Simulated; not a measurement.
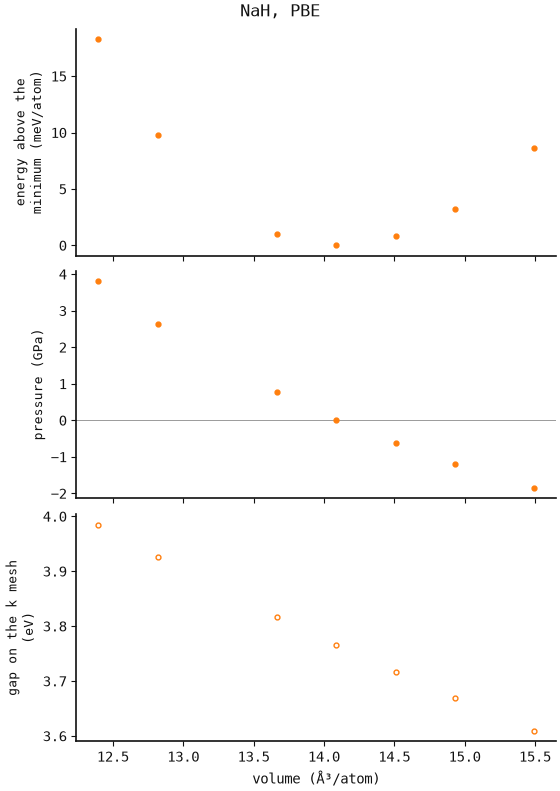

The plot gives the computed energy above the minimum, pressure and gap on the k mesh against volume for NaH, space group Fm-3m (No. 225) (cell built by us, not taken from a database).

Cell as given: a = 3.415 Å, b = 3.415 Å, c = 3.415 Å, α = 60.00°, β = 60.00°, γ = 60.00°; 2 atoms.

Method: third-order Birch-Murnaghan fit to density functional energies at scaled volumes of the given relaxed cell, shape and atoms relaxed at each volume (as far as symmetry leaves them free); energies count from the fitted minimum; plane waves with PAW datasets, Γ-centred k mesh. Level: PBE, no spin polarisation.

- wave cutoff: 420 eV
- k mesh: 8×8×8
- occupations: Gaussian
- smearing width: 0.02 eV

The point at volume 13.241 Å³/atom is left out of the plot. What does the calculation give there?

```
volume (Å³/atom)  energy above the minimum (meV/atom)  pressure (GPa)  gap on the k mesh (eV)
          13.241                                  4.2            1.64                   3.870
```

Wall times with 2 atoms in the input, where recorded: PBE single point (7 runs), 0.65 to 0.87 s each; PBE cell relaxation, 2.1 s. They ran on one thread of Arm Neoverse V1. Each time covers all that its run computed. The hosts were shared, and the program was a development build.
